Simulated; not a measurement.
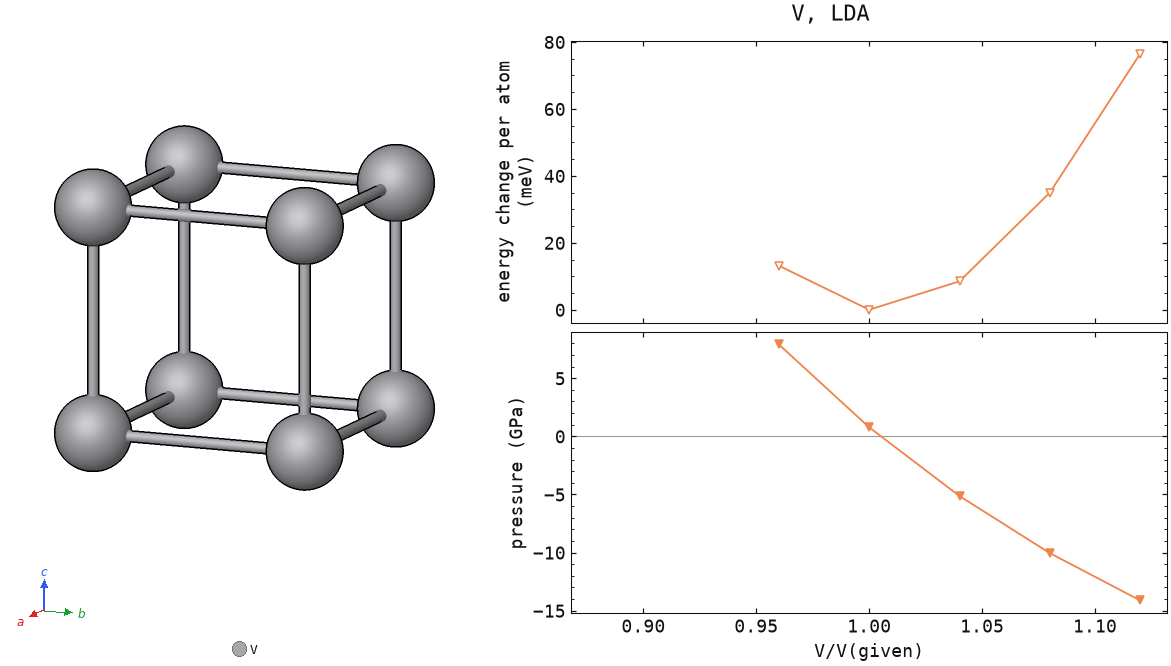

The plot gives the computed energy change per atom and pressure against V/V(given) for V, space group Pm-3m (No. 221). The conventional cell is drawn beside the plot.

Cell as given: a = 2.381 Å, b = 2.381 Å, c = 2.381 Å, α = 90.00°, β = 90.00°, γ = 90.00°; 1 atom.

Method: plane-wave DFT, scalar-relativistic PAW made under PBE with cores redone for the functional, no dispersion; the given relaxed cell is scaled uniformly, energy at zero smearing counts from the unscaled cell, pressure at the given Fermi-Dirac smearing is positive in compression. Level: LDA, no spin polarisation.

- wave cutoff: 420 eV
- smearing width: 0.1 eV
- k mesh: 15×15×15

V(given) is 13.49 Å³/atom.

The points at V/V(given) 0.88 and 0.92 are left out of the plot. What values does the calculation give there?

```
V/V(given)  energy change per atom (meV)  pressure (GPa)
      0.88                           123           27.02
      0.92                            52           16.53
```

Cost: 7 timed runs behind this needed 0.52 to 0.89 s of wall time each (median 0.54 s), on 2 threads (processor not recorded). The program was a development build.
